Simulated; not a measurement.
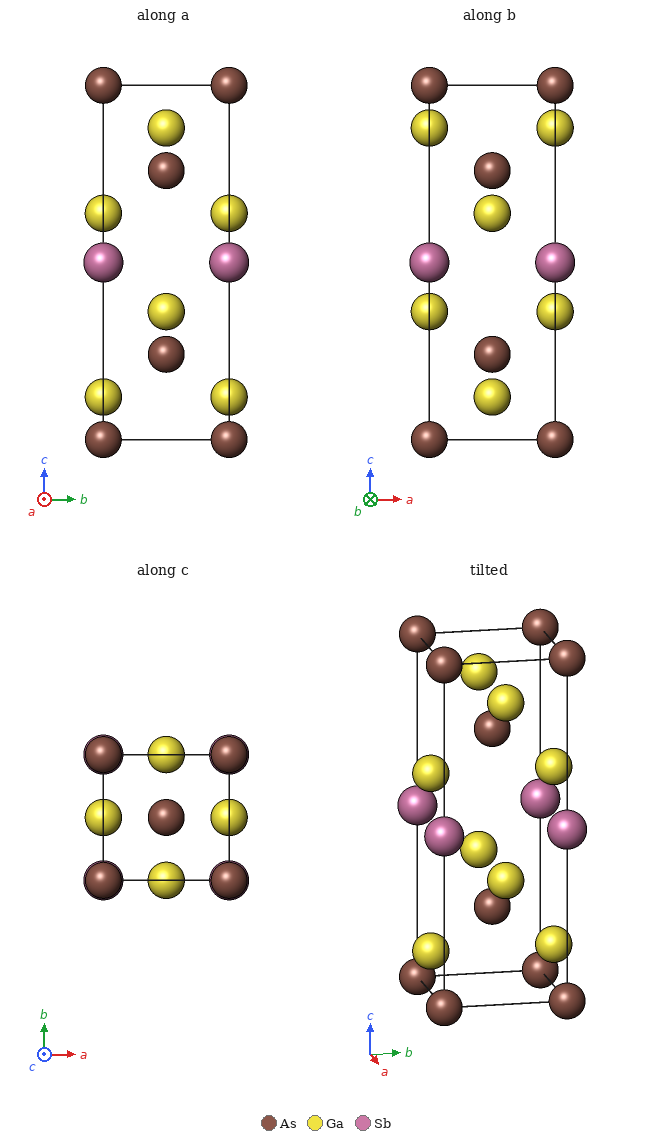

Shown here is a spheres-only view of the crystal, taken along the a axis, along the b axis, along the c axis and slightly off an axis. One conventional unit cell is framed, with atoms on its boundary repeated.

Lattice parameters: a = 4.0964 Å, b = 4.0964 Å, c = 11.5382 Å, α = 90.000°, β = 90.000°, γ = 90.000°.

Q: Transcribe the picture into a CIF with its space group and independent sites, with free fractional coordinates to two decimals.

A:
```cif
data_structure
_symmetry_space_group_name_H-M 'P -4 m 2'
_symmetry_Int_Tables_number 115
_cell_length_a 4.0964
_cell_length_b 4.0964
_cell_length_c 11.5382
_cell_angle_alpha 90.000
_cell_angle_beta 90.000
_cell_angle_gamma 90.000
_cell_volume 193.62
loop_
_atom_site_label
_atom_site_type_symbol
_atom_site_symmetry_multiplicity
_atom_site_Wyckoff_symbol
_atom_site_fract_x
_atom_site_fract_y
_atom_site_fract_z
_atom_site_occupancy
As1 As 2 f 0.50 0.50 0.24 1
Ga1 Ga 2 g 0.50 0.00 0.12 1
As2 As 1 a 0.00 0.00 0.00 1
Ga2 Ga 2 g 0.50 0.00 0.64 1
Sb1 Sb 1 d 0.00 0.00 0.50 1
```

The initial geometry was a structure type filled with these elements by a generator (whether the compound takes this form wasn't checked). Earlier steps of the study, as a rule a relaxation of our own, may have changed the cell and positions, so they can lie some per cent off the listed ones. It was run through an electronic-structure code as a DFT input.
